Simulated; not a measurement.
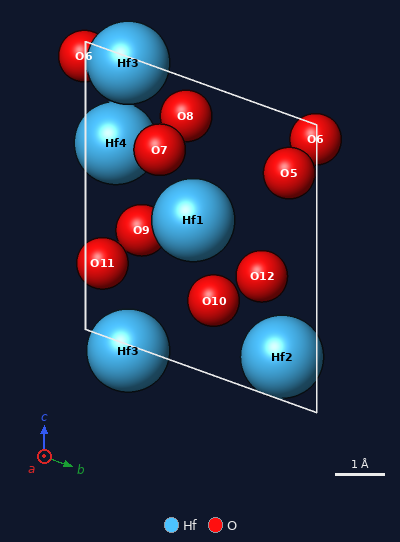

*The input geometry (spheres-only view of the cell of the calculation, along the a axis; atoms are numbered from 1 in the order of the input). An atom can appear more than once, as a periodic image.*

# HfO2: density-of-states calculation

- system: HfO2 (disordered cell, 12 atoms in the cell)
- method: DFT PBE, scalar-relativistic, plane waves, PAW, no spin polarisation

It belongs to a series of runs on one base structure; here: atoms packed at random at 1.08 times the crystal's volume, relaxed. Figures and captions count atoms from 1; the log counts them from 0 in places.

**Log**
```
Warning: at least one further symmetry operation maps every atom of the structure, as the run holds it, onto an atom to within 2.65e-5 (fractional), and is not used: no operation is sought that the atoms, as the run holds them, miss by more than 2.00e-5, twice crystal.symmetry.tolerance (1.0e-5). The run uses 1 unitary operations. The run imposes no operation that its atoms and lattice do not hold. Figures that only the operations left out would make equal are not made equal, and some can differ by far more than the structure misses those operations by: interpolated phonon frequencies and what the tetrahedron methods give by atom among them (crystal.symmetry.tolerance lists what is known). If the more symmetric structure is meant (of a frozen-density pass: in the run whose state it reads), write the positions to more decimals or symmetrise them. If the atoms are displaced on purpose, the operation is rightly left out
scf.n_extra_bands = 8 over 76 filled bands (N_el = 152.0): the run solves 84 bands
Engine: dft, x86_64-unknown-linux-gnu
Pseudopotentials: kind: paw
Pseudopotential: Hf, paw, valence charge 26, recommended cutoff 420 eV (normal), Hf.paw
Pseudopotential: O, paw, valence charge 6, recommended cutoff 420 eV (normal), O.paw
Functional definition: PBE
  parameter kappa = 0.804
  parameter beta = 0.06672455060314922
  exchange = pbe_x(kappa = kappa, mu = beta*pi^2/3)
  correlation = pbe_c(beta = beta)
Crystal: 12 atoms, lattice volume = 164.180 Å³
Basis set: ecut = 420 eV, 3209 PW (Γ), exchange–correlation on 80×72×90 points (8 copies of the dense FFT grid, shifted against one another)
Bands: 84, of which v1, the nominal top of the filled ones, is band 76 counted from 1 (75 counted from 0)
Symmetry: 1 space group operations
Space group: P1 (ITA 1), of the structure as read, at distance tolerance 5.5e-5 Å
k-points: 36 of 64 (time reversal used)
Non-local potential: Hf, projectors of the file, l = 0: 3, l = 1: 2, l = 2: 2, l = 3: 3
Non-local potential: O, projectors of the file, l = 0: 2, l = 1: 2, l = 2: 1
PAW form: soft (Blöchl's): semilocal exchange-correlation on the pseudo side does not see the compensation charge
PAW one-centre angular grid: Hf, 590 points (default); XC on 64 Gauss nodes
PAW one-centre angular grid: O, 110 points (default); XC on 64 Gauss nodes
Initial density: superposition of atomic densities (neutral atoms: chi_scale 0, normalization atom), corrected by the library's trained network
Initial wavefunctions: pseudopotential atomic-orbital guess
Functional: x = pbe(κ = 0.804, μ = 0.2195149727645171), c = pbe(β = 0.06672455060314922)
SCF iter   1: F=—  HF=-67445.573908 eV  |F-HF|=—  |Δ(HF+E_count)|=         —  Δρ=2.98e-3  dr2=8.58e-3  ethr=1.77e-3  ⟨swp⟩=5.0  Hψ=10027  notcnv=0
preconditioner: auto → Resta (q_TF=auto, 2.693 Å⁻¹)  ε∞=5.2  [insulator: Δε(μ)=4.627 eV  Ē_g=16.985 eV  σ=0.020 eV  W_gap=1.00  n_scr=56 (ndim 8)  ℏωp=34.8 eV  f_vac=0.193  D(μ)=0.00/eV (n_scr^D=0)  ε∞_Penn≈5.2]
SCF iter   2: F=—  HF=-67445.573816 eV  |F-HF|=—  |Δ(HF+E_count)|=   9.23e-5  Δρ=1.53e-3  dr2=1.63e-3  ethr=5.65e-6  ⟨swp⟩=2.0  Hψ=6458  notcnv=0  defer=95
SCF iter   3: F=—  HF=-67445.575033 eV  |F-HF|=—  |Δ(HF+E_count)|=   1.22e-3  Δρ=6.47e-4  dr2=4.66e-4  ethr=1.07e-6  ⟨swp⟩=2.0  Hψ=4902  notcnv=0  defer=95
SCF iter   4: F=—  HF=-67445.575423 eV  |F-HF|=—  |Δ(HF+E_count)|=   3.91e-4  Δρ=1.35e-4  dr2=3.13e-5  ethr=3.07e-7  ⟨swp⟩=2.0  Hψ=5101  notcnv=0  defer=95
SCF iter   5: F=—  HF=-67445.575424 eV  |F-HF|=—  |Δ(HF+E_count)|=   1.13e-6  Δρ=8.02e-5  dr2=9.45e-6  ethr=2.06e-8  ⟨swp⟩=2.0  Hψ=5665  notcnv=0  defer=95
SCF iter   6: F=—  HF=-67445.575427 eV  |F-HF|=—  |Δ(HF+E_count)|=   2.64e-6  Δρ=2.66e-5  dr2=1.08e-6  ethr=6.22e-9  ⟨swp⟩=2.0  Hψ=5665  notcnv=0  defer=95
SCF iter   7: F=—  HF=-67445.575428 eV  |F-HF|=—  |Δ(HF+E_count)|=   1.23e-6  Δρ=1.64e-5  dr2=4.08e-7  ethr=7.12e-10  ⟨swp⟩=2.0  Hψ=5089  notcnv=0  defer=95
SCF iter   8: F=-67445.575429 eV  HF=-67445.575429 eV  |F-HF|=5.86e-8  |Δ(HF+E_count)|=   2.61e-7  Δρ=6.63e-6  dr2=6.51e-8  ethr=6.58e-11  ⟨swp⟩=11.5  Hψ=24948  notcnv=0
SCF 1 converged in 8 iterations: F = -67445.575429 eV  dr2 = 6.51e-8
  greatest PAW one-centre occupation: 0.999 electrons in one spin orbital (limit 2), on the Hf atom at site 3 (counted from 0), in its partial waves of l = 0
SCF converged after 8 iterations
Free energy (F): -67445.575429 eV
Harris-Foulkes:  -67445.575429 eV  (|F-HF|=5.86e-8)
Internal energy: -67445.575429 eV  (E = F + TS)
E sigma→0 (E₀):  -67445.575429 eV
Fermi energy:    13.039304 eV
--- Per-component energies (eV) ---
  E_band       = -481.881889
  E_kinetic    = 3082.948534
  E_local      = -29541.300828  (includes V_loc(G=0)·N_el)
  E_nonlocal   = -4588.134985
  E_hartree    = 13483.408433
  E_xc         = -1789.173001
  E_vxc        = -1816.241717  (∫ρ·V_xc dr)
  E_paw        = -28973.260208  (= ΣΔE_a)
  E_vpaw       = 5414.029398  (= ΣTr[D̂ρ^β])
  E_aug_tail   = 0.019709  (compensation charges beyond the density's cutoff)
  E_ewald      = -19120.083082
  E_smearing   = -0.000000  (= −TS)
  E_closure    = 0.000000  (closes the sum)
  Σ components = -67445.575429   (vs F -67445.575429, Δ=0.00e0)
--- Forces (eV/Å), atoms counted from 1 ---
  atom   1  Hf     0.00759270     0.00536964    -0.01103969
  atom   2  Hf    -0.00683339    -0.00509523     0.01133078
  atom   3  Hf     0.00388775     0.02047441     0.01261455
  atom   4  Hf    -0.00505683    -0.02189567    -0.01298802
  atom   5  O     -0.00509503    -0.00935736     0.00014546
  atom   6  O      0.00743308     0.00799166     0.00564041
  atom   7  O     -0.00604093    -0.00759594    -0.00496825
  atom   8  O      0.00475448     0.01040935     0.00056035
  atom   9  O     -0.01199315     0.00141800     0.01359976
  atom  10  O     -0.00275315    -0.01412184     0.00655265
  atom  11  O      0.01172914    -0.00143273    -0.01402892
  atom  12  O      0.00237328     0.01383426    -0.00741806
  max |Σ_I F_I| component: 2.05e-6 eV/Å
--- Stress (GPa, compression-positive) ---
       -0.039743      -0.039709       0.035977
       -0.039708       0.065295      -0.131024
        0.035977      -0.131024       0.038216
  P = ⅓ Tr σ = 0.0213 GPa (0.213 kbar)
--- Band table (eV; the first three rows and the last of 36) ---
  k-point 0: bands = ["-49.5987", "-49.5858", "-49.4466", "-49.4346", "-18.6029", "-18.5385", "-18.5135", "-18.4669", "-18.3981", "-18.2863", "-18.2659", "-18.2109", "-18.1645", "-18.1563", "-18.1387", "-18.0581", "-6.8064", "-5.6331", "-5.4579", "-5.3341", "-5.2628", "-5.1958", "-5.1791", "-5.1046", "0.5109", "0.5125", "0.5181", "0.5200", "0.5295", "0.5306", "0.5358", "0.5362", "0.5372", "0.5468", "0.5554", "0.5637", "0.5687", "0.5829", "0.6841", "0.6901", "0.6945", "0.6980", "0.7030", "0.7034", "0.7142", "0.7148", "0.7214", "0.7248", "0.7284", "0.7339", "0.7394", "0.7720", "6.0070", "6.2301", "6.6745", "6.6969", "6.8469", "7.1331", "7.2835", "7.2910", "8.0804", "8.1422", "8.2810", "8.7907", "8.8233", "8.9787", "9.0245", "9.1212", "9.5267", "9.6487", "9.7598", "9.9888", "10.1302", "10.2586", "10.5601", "10.5877", "15.4564", "15.7007", "16.0820", "16.1399", "16.3907", "16.5151", "16.8955", "16.9158"]
  k-point 1: bands = ["-49.5979", "-49.5864", "-49.4470", "-49.4344", "-18.5932", "-18.5798", "-18.5367", "-18.4141", "-18.3374", "-18.3008", "-18.2664", "-18.2080", "-18.1878", "-18.1511", "-18.1465", "-18.0815", "-6.6288", "-5.6486", "-5.5780", "-5.4690", "-5.3540", "-5.2057", "-5.0669", "-5.0514", "0.5124", "0.5133", "0.5199", "0.5212", "0.5292", "0.5313", "0.5331", "0.5365", "0.5387", "0.5457", "0.5543", "0.5614", "0.5699", "0.5834", "0.6850", "0.6892", "0.6944", "0.6970", "0.7014", "0.7032", "0.7141", "0.7156", "0.7204", "0.7234", "0.7261", "0.7325", "0.7430", "0.7636", "5.9860", "6.4011", "6.4119", "6.8049", "6.8375", "7.2227", "7.3695", "7.6523", "7.7862", "8.0767", "8.5080", "8.6013", "8.7697", "8.7956", "9.0028", "9.1771", "9.4552", "9.5809", "9.7782", "9.9654", "10.1460", "10.2408", "10.5893", "10.6990", "15.5559", "15.9932", "16.0809", "16.3265", "16.4376", "16.7113", "16.8015", "16.9717"]
  k-point 2: bands = ["-49.5971", "-49.5870", "-49.4473", "-49.4343", "-18.6174", "-18.6113", "-18.4707", "-18.3828", "-18.3300", "-18.3055", "-18.2689", "-18.2081", "-18.2026", "-18.1633", "-18.1488", "-18.0964", "-6.3003", "-5.9879", "-5.6069", "-5.4603", "-5.4048", "-5.2482", "-5.0191", "-5.0033", "0.5133", "0.5153", "0.5214", "0.5233", "0.5278", "0.5306", "0.5334", "0.5357", "0.5404", "0.5442", "0.5530", "0.5593", "0.5704", "0.5842", "0.6863", "0.6876", "0.6942", "0.6964", "0.7006", "0.7025", "0.7139", "0.7163", "0.7199", "0.7200", "0.7274", "0.7308", "0.7479", "0.7525", "5.8045", "6.1871", "7.0524", "7.0633", "7.1312", "7.2032", "7.3143", "7.5260", "7.7628", "7.9602", "7.9929", "8.3542", "8.6234", "8.8946", "9.0863", "9.1705", "9.6627", "9.6982", "9.8433", "9.9180", "10.1099", "10.1406", "10.6473", "10.7302", "15.6804", "16.1102", "16.1479", "16.2874", "16.4427", "16.7596", "16.8405", "16.9381"]
  k-point 35: bands = ["-49.5925", "-49.5914", "-49.4421", "-49.4398", "-18.6224", "-18.5652", "-18.4659", "-18.4422", "-18.3643", "-18.3599", "-18.2112", "-18.2094", "-18.1636", "-18.1617", "-18.1529", "-18.0920", "-5.9930", "-5.9317", "-5.7854", "-5.6140", "-5.3481", "-5.2874", "-5.0792", "-5.0204", "0.5161", "0.5168", "0.5176", "0.5186", "0.5297", "0.5325", "0.5349", "0.5372", "0.5414", "0.5485", "0.5556", "0.5639", "0.5684", "0.5756", "0.6828", "0.6914", "0.6952", "0.6964", "0.7002", "0.7012", "0.7055", "0.7063", "0.7123", "0.7232", "0.7278", "0.7361", "0.7549", "0.7588", "6.4851", "6.7478", "6.7526", "6.9285", "7.2072", "7.2631", "7.5552", "7.6006", "7.7356", "7.8729", "7.9609", "8.4692", "8.5643", "8.6374", "8.9344", "9.2101", "9.2964", "9.5778", "9.6540", "9.9215", "9.9310", "10.0937", "10.2618", "10.3843", "15.4050", "15.7764", "16.2745", "16.3738", "16.7051", "17.0139", "17.0290", "17.0971"]
--- Löwdin populations: 12 sites ---
  site symbol       q [e]
     0     Hf     24.5459
     1     Hf     24.5459
     2     Hf     24.5614
     3     Hf     24.5615
     4      O      6.7141
     5      O      6.6869
     6      O      6.6869
     7      O      6.7141
     8      O      6.6351
     9      O      6.6482
    10      O      6.6351
    11      O      6.6482
  spilling = 0.002741 (of n_electrons = 152.000000)
```

**File populations.tsv**
```
# site	symbol	l	j	q
# orbitals = lowdin
# n_electrons = 152.000000
# spilling = 0.002741
0	Hf	0_5S	-	1.971170
0	Hf	0_6S	-	0.435084
0	Hf	1_5P	-	5.983039
0	Hf	2_5D	-	2.159892
0	Hf	3_4F	-	13.996676
1	Hf	0_5S	-	1.971171
1	Hf	0_6S	-	0.435085
1	Hf	1_5P	-	5.983039
1	Hf	2_5D	-	2.159883
1	Hf	3_4F	-	13.996676
2	Hf	0_5S	-	1.970629
2	Hf	0_6S	-	0.424296
2	Hf	1_5P	-	5.981885
2	Hf	2_5D	-	2.188731
2	Hf	3_4F	-	13.995899
3	Hf	0_5S	-	1.970628
3	Hf	0_6S	-	0.424290
3	Hf	1_5P	-	5.981883
3	Hf	2_5D	-	2.188771
3	Hf	3_4F	-	13.995898
4	O	0_2S	-	1.712104
4	O	1_2P	-	5.002034
5	O	0_2S	-	1.702105
5	O	1_2P	-	4.984829
6	O	0_2S	-	1.702094
6	O	1_2P	-	4.984818
7	O	0_2S	-	1.712093
7	O	1_2P	-	5.002030
8	O	0_2S	-	1.702592
8	O	1_2P	-	4.932520
9	O	0_2S	-	1.710955
9	O	1_2P	-	4.937229
10	O	0_2S	-	1.702588
10	O	1_2P	-	4.932512
11	O	0_2S	-	1.710961
11	O	1_2P	-	4.937234
```

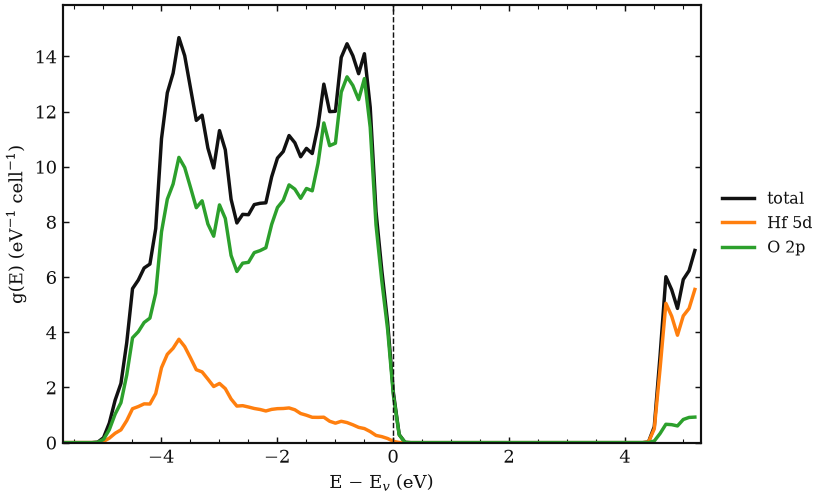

*Density of states (projected on Löwdin-orthogonalised atomic shells), with energies from the valence-band top.*

There is a gap of 4.62 eV on the k-point mesh.

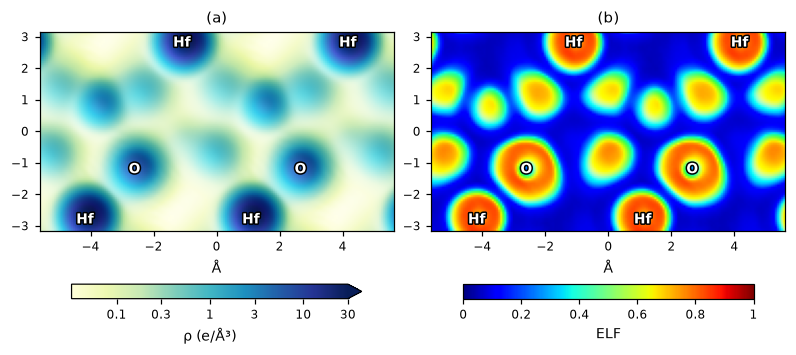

*(a) valence charge density (pseudo); (b) ELF on the (100) plane of the calculation cell.*

Hf–O (2.23 Å): ρ at the midpoint is about 0.51 e/Å³; the ELF peaks at about 0.85 in the valence shell of O, 0.6 Å from its nucleus, and drops to about 0.15 between the two atoms. Away from the nuclei the density in this plane falls to 0.03 e/Å³ at its lowest. The strong features right at Hf lie inside the PAW spheres (semicore, d or f shells) and say nothing about bonding. The fields are those of the smooth PAW valence density.

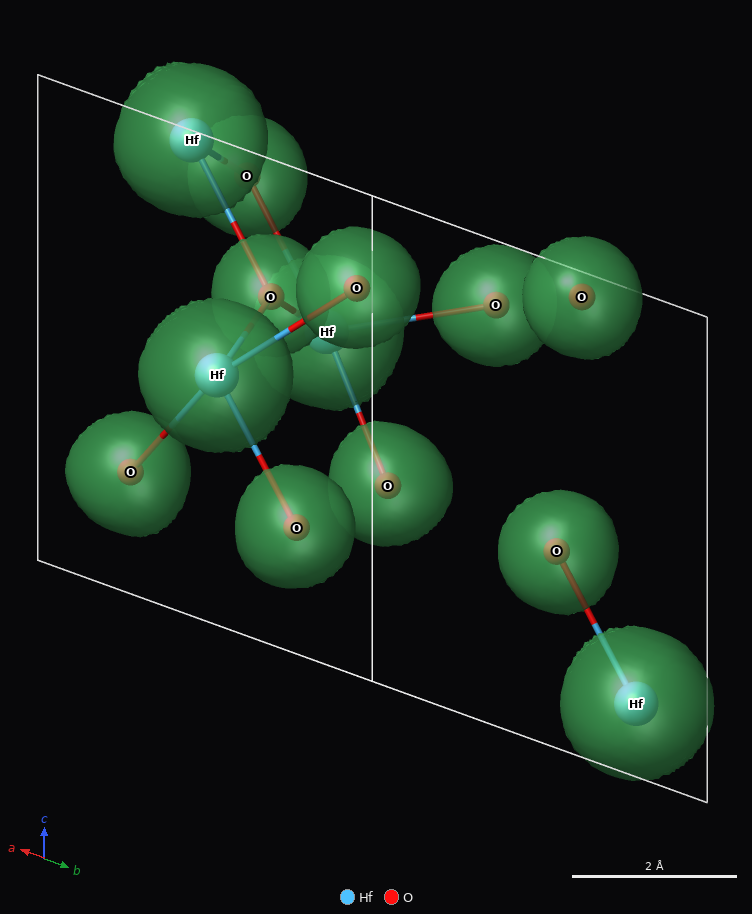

*Isosurface of the valence electron density at 1 e/Å³ (green), seen along [110]. Sticks mark near contacts. The outline is the calculation cell.*

At this value the density breaks into separate islands; it holds about 80 % of the electrons treated as valence (semicore included). It is pinched off along the Hf–O (2.04 Å), Hf–O (2.11 Å), Hf–O (2.17 Å) and Hf–O (2.22 Å) contacts. On the grid the lowest density along these lines, outside the cores, is 0.81 e/Å³ (Hf–O, 2.04 Å), 0.68 e/Å³ (Hf–O, 2.11 Å), 0.58 e/Å³ (Hf–O, 2.17 Å) and 0.52 e/Å³ (Hf–O, 2.22 Å).

The run was set up as follows.

**Input file**
```yaml
crystal:
  lattice:
    - [5.710047, -0.696813, 0.461249]
    - [-0.684445, 5.103427, -1.101731]
    - [0.355173, -0.930611, 5.941411]
  atoms:
    - { symbol: Hf, position: [0.9304904619, 0.4661027272, 0.5146283531] }
    - { symbol: Hf, position: [0.061882869, 0.8502166684, 0.1507714854] }
    - { symbol: Hf, position: [0.7246804285, 0.1848595835, 0.9797888369] }
    - { symbol: Hf, position: [0.2677022622, 0.131466033, 0.6856111721] }
    - { symbol: O, position: [0.9273095746, 0.8810388023, 0.7979177219] }
    - { symbol: O, position: [0.3690409623, 0.9953396271, 0.9483063977] }
    - { symbol: O, position: [0.623322624, 0.3209668197, 0.7170796457] }
    - { symbol: O, position: [0.0650527735, 0.4352528308, 0.8674736469] }
    - { symbol: O, position: [0.1965780705, 0.2430088138, 0.4147717596] }
    - { symbol: O, position: [0.780403392, 0.5538600357, 0.2603247821] }
    - { symbol: O, position: [0.7958002435, 0.0733114614, 0.2506260195] }
    - { symbol: O, position: [0.2119783884, 0.762465479, 0.405083828] }
basis:
  ecutwfc: 420
kpoints:
  mp_grid: { grid: [4, 4, 4] }
hamiltonian:
  xc: pbe
scf:
  occupations: { method: gaussian, width: 0.02 }
  n_extra_bands: 8
output:
  forces: true
  stress: true
  eigenvalues: true
  populations: true
  dos:
    method: { smearing: { sigma: 0.1, scheme: gaussian } }
    projected: true
    de: 0.02
  write_density: true
  write_potential: true
  elf: true
  volumetric_format: npy
```

Launch command:
```bash
dft run input.yaml --threads 2 --pin off --max-ram 5120MiB --backend cpu --events-out ev --progress --plain --runs-dir out
```

**Summary**

```json
{"quantity": "outcome", "value": "converged"}
{"quantity": "electrons treated", "value": "152"}
{"quantity": "free energy", "value": "−67445.5754 eV"}
{"quantity": "Fermi energy", "value": "13.039 eV"}
{"quantity": "gap on the k-point mesh", "value": "4.62 eV"}
{"quantity": "pressure", "value": "0.02 GPa"}
{"quantity": "largest force (length of the vector)", "value": "0.026 eV/Å"}
{"quantity": "hardware", "value": "2 threads of Intel Xeon @ 2.50GHz (Skylake/Cascade Lake), 189 GiB of memory available, shared host"}
{"quantity": "wall time", "value": "67 s (CPU time 2.2 min)"}
{"quantity": "peak memory", "value": "0.68 GiB"}
```

Spin–orbit coupling is left out, which matters for Hf.
